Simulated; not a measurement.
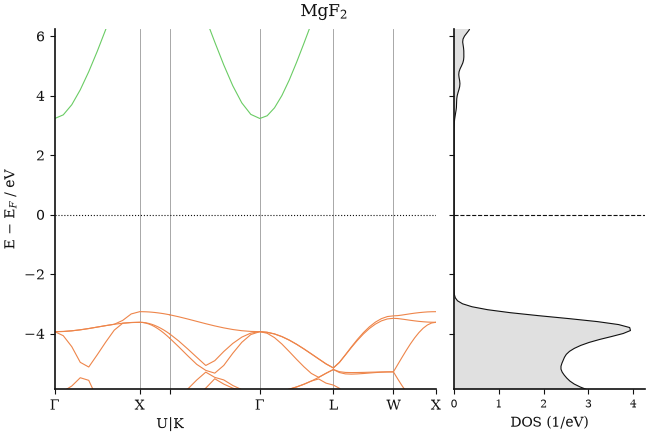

Band structure and density of states. Energies are counted from the Fermi level. The DOS curve is built from the levels of the k mesh with Gaussians 0.55 eV wide, which also blur the band edges; ripples of that width can come from the mesh.

What lattice type does the k path imply?

A face-centred cubic lattice: the path Γ–X–U|K–Γ–L–W–X runs through the special points of its Brillouin zone.

Calculation on fluorite-type MgF2, space group Fm-3m, 3 atoms in the primitive cell, relaxed with r2SCAN; cubic a = 4.923 Å.

Level of theory: PBE, built-in PAW set, no spin polarisation, no spin-orbit coupling, 10×10×10 k mesh, 420 eV cutoff.

Read off the fundamental gap and say whether it is direct.

The material is gapped. The gap along this path is 6.50 eV and indirect, from the valence-band top at X to the conduction-band bottom at Γ; the smallest direct gap is 7.17 eV, at Γ.

How many bands meet at the valence-band top?

The top valence level at X is a single band, not degenerate (spin aside).

Where is the tallest peak of the filled states in the window?

Within the window shown, the tallest peak of the filled states lies 0.6 eV under the valence-band top, at about 3.9 states per eV and cell.

LDA, GGA and most meta-GGA functionals understate gaps. The cell is at 5 GPa in this functional. The usual form of MgF2 is rutile.

Timing: the PBE band structure behind this (3 atoms in its input) took 1.1 s of wall time on 2 threads of Arm Neoverse V1. The command was `dft run input.yaml --threads 2 --pin off --max-ram 2211MiB --backend cpu --events-out ev --progress --plain --runs-dir out`. The host was shared with other jobs. The program was a development build.
